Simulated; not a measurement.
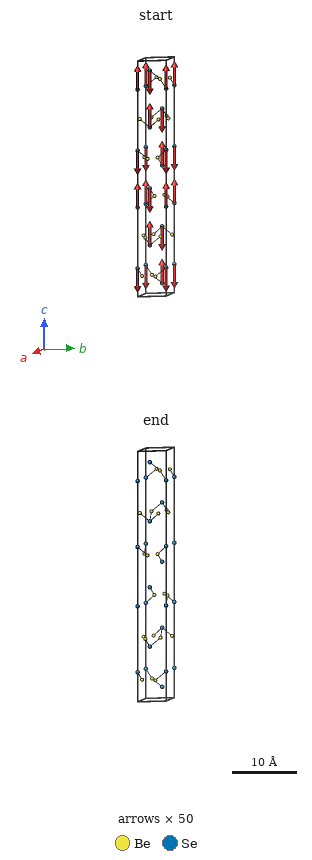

The structure of solid Be3Se2 (built on the corundum_167 type) before (top) and after (bottom) a relaxation, at one scale. The red arrows give the displacements (the part carried along by the change of the cell is left out), 50 times their true length.

A ball-and-stick model of the conventional cell (3 times the calculation's cell), seen slightly off an axis. Lengths and directions refer to the drawn axes.

Case: corundum type (R-3c, No. 167).

Computed with an electronic-structure code, DFT PBE, scalar-relativistic, plane waves, PAW. (plane-wave cutoff 420 eV; k-point mesh 6 × 6 × 6; occupations gaussian; smearing width 0.02 eV; no spin polarisation; cell and atoms relaxed; force threshold 0.01 eV/Å; at most 80 steps)

**What changed between the two?**

The largest moves relative to the cell, 0.078 Å, are those of Se atoms. Largest moves by element: Se 0.078 Å, Be 0.002 Å. Cell: a = b 4.591 → 4.580 Å (−0.2 %), c 37.138 → 39.447 Å (+6.2 %). Volume +5.7 %. The space group stays R-3c (No. 167). The energy falls by 0.8 meV per atom in 5 accepted moves (7 points after the start). Largest force component: 0.0055 eV/Å at the start, 0.0013 eV/Å at the end. The pressure goes from 0.09 to 0.01 GPa. The line search rejected the trial step at point 3 of the run, counted from 0. At 1 point the geometry stayed and the basis and grid were re-selected for the new cell (energy shift of 0.1 meV per atom at most each time).

The PBE cell relaxation behind this (10 atoms in its input) needed 92 s of wall time on one thread of Intel Xeon 6975P-C (Granite Rapids), with a peak memory of 0.67 GiB. Launch command: `dft run input.yaml --threads 1 --pin off --max-ram 2560MiB --backend cpu --events-out ev --progress --plain --runs-dir out`. The host was shared, so the time is rough. The program was a development build.
